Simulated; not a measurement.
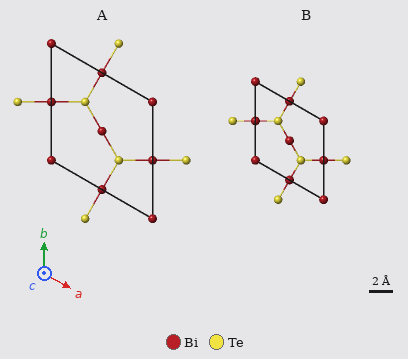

Two geometries of solid Bi2Te (a generated structure, set up in P6/mmm) (coarse preliminary run), drawn at one scale. One is the start of a relaxation, the other its converged end. A ball-and-stick model of the cell of the calculation, seen along the c axis.

Computed with an electronic-structure code, DFT PBE, scalar-relativistic, plane waves, PAW. Settings: plane-wave cutoff 420 eV; k-point mesh 3 × 3 × 4; occupations gaussian; smearing width 0.1 eV; no spin polarisation; cell and atoms relaxed; force threshold 0.04 eV/Å; at most 70 steps.

Which one is relaxed?

Structure A is the relaxed one. No atom moves by more than 0.005 Å relative to the cell. Cell: a = b 7.104 → 10.539 Å (+48.4 %), c 4.411 → 3.094 Å (−29.9 %). Volume +54.4 %. Among the contacts that change: Te–Te 4.411 → 3.094 Å, Bi–Bi 4.411 → 3.094 Å, Bi–Te 2.051 → 3.042 Å. The space group stays P6/mmm (No. 191). After 16 accepted moves (18 points after the start) the energy has fallen by 46.374 eV per cell of the calculation. All forces vanish by symmetry, so only the cell relaxes. Pressure: 97.97 GPa at the start and 0.20 GPa at the end. At 2 points the geometry stayed and the basis and grid were re-selected for the new cell (energy shift of 2.165 eV per cell of the calculation at most each time). The run took 2.4 min on 1 thread of Arm Neoverse V1, on a shared host, peak memory 0.56 GiB.
